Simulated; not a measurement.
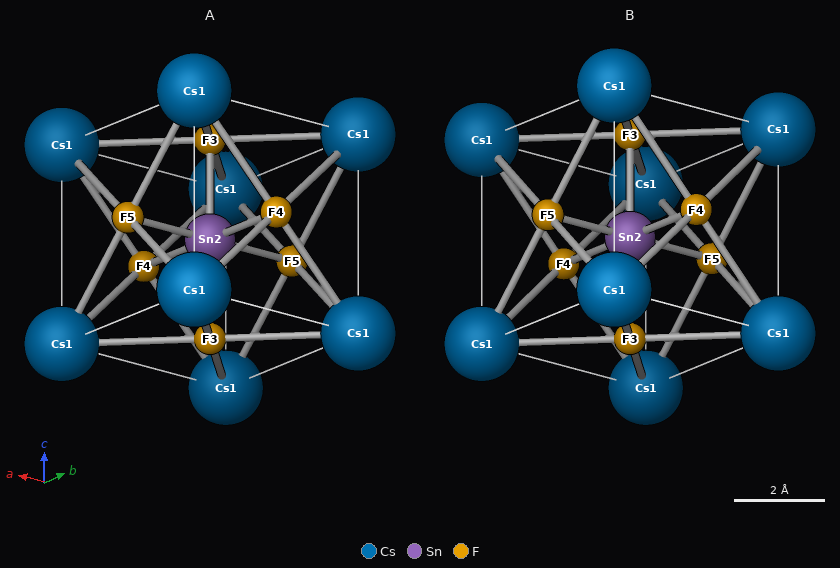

Two geometries of a crystal of CsSnF₃ (built on the cubic perovskite type) at its r2SCAN-relaxed geometry: one is the relaxed structure, the other was perturbed away from it. A ball-and-stick model of the cell of the calculation, seen from a free direction.

Level of theory: DFT, r2SCAN, plane waves, PAW. Set-up: plane-wave cutoff 500 eV; k-point mesh 6 × 6 × 6; occupations fixed; no spin polarisation.

Q: Which is the distorted one, and what does the distortion cost?

A: Structure B is the perturbed one. The cell is strained by +2.5 % along c and none across it (volume +2.5 %). The atoms were relaxed with r2SCAN under that strain, and this is a single point on that geometry. Near-neighbour distances before and after: F–Sn 2.367 → 2.367 to 2.426 Å, Cs–F 3.348 → 3.348 to 3.390 Å. The space group (tolerance 0.01 Å) goes from Pm-3m (No. 221) to P4/mmm (No. 123). The energy rises by 3.4 meV per atom. Pressure: 0.0 GPa before, −1.1 GPa after. The principal stresses (compression positive) are −1.9 GPa along c and −0.7 GPa across it. All forces vanish by symmetry. The band gap: 1.77 eV before, 1.81 eV after.

Run times: of two timed runs behind this (r2SCAN single point; inputs of 5 atoms), the shorter needed 3.3 s of wall time and the longer 5.8 s, on 4 threads of Arm Neoverse V1. Launch command: `dft run input.yaml --threads 4 --pin off --max-ram 4608MiB --backend cpu --events-out ev --progress --plain --runs-dir out`. The hosts were shared, so the times are rough. The program was a development build.
